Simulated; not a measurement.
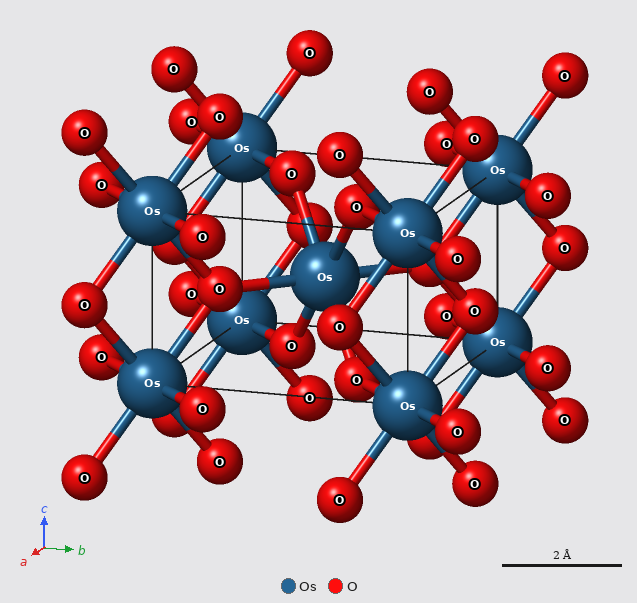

An orthographic ball-and-stick view of the structure, slightly off an axis. The simulation cell is drawn as a box. Some neighbours outside the box are added.

```yaml
crystal:
  lattice:
    - [4.58762, 0.00000, 0.00000]
    - [0.00000, 4.58762, 0.00000]
    - [0.00000, 0.00000, 3.01568]
  atoms:
    - { symbol: Os, position: [0.00000, 0.00000, 0.00000] }
    - { symbol: Os, position: [0.50000, 0.50000, 0.50000] }
    - { symbol: O, position: [0.30400, 0.30400, 0.00000] }
    - { symbol: O, position: [0.69600, 0.69600, 0.00000] }
    - { symbol: O, position: [0.80400, 0.19600, 0.50000] }
    - { symbol: O, position: [0.19600, 0.80400, 0.50000] }
```

Theory: DFT, PAW plane waves, r2SCAN+U. Numerical settings: wavefunction cutoff 500 eV, a 5×5×8 sampling of the Brillouin zone, Gaussian smearing of 0.069 eV, U_eff = 2.96 eV on Os d, collinear spins. The state is antiferromagnetic. The pressure of the cell is 15 GPa.

> What does a Bader analysis give?

Os +2.14 e; O -1.07 e.

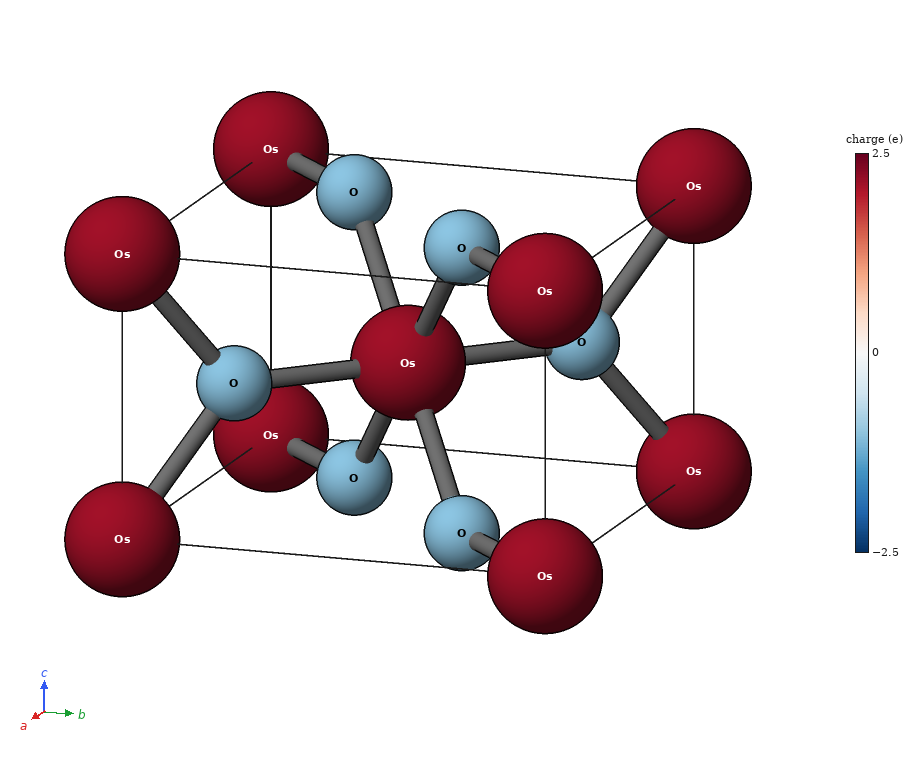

The atoms coloured by those charges.

The structure is a generated cell, made by putting these elements into a known structure type (the compound may or may not exist in this form); no relaxation was done. It was run through an electronic-structure code as a DFT input.

At this level of theory the cell isn't at rest (compressed, at 15 GPa and force components up to 0.6 eV/Å), so its distances can differ from those at equilibrium, the more so the softer the solid, and its magnetic state may change on relaxation.

Cost: the run behind this (6 atoms in its input) took 4.7 min (wall time) on one thread (processor not recorded). The program was a development build.
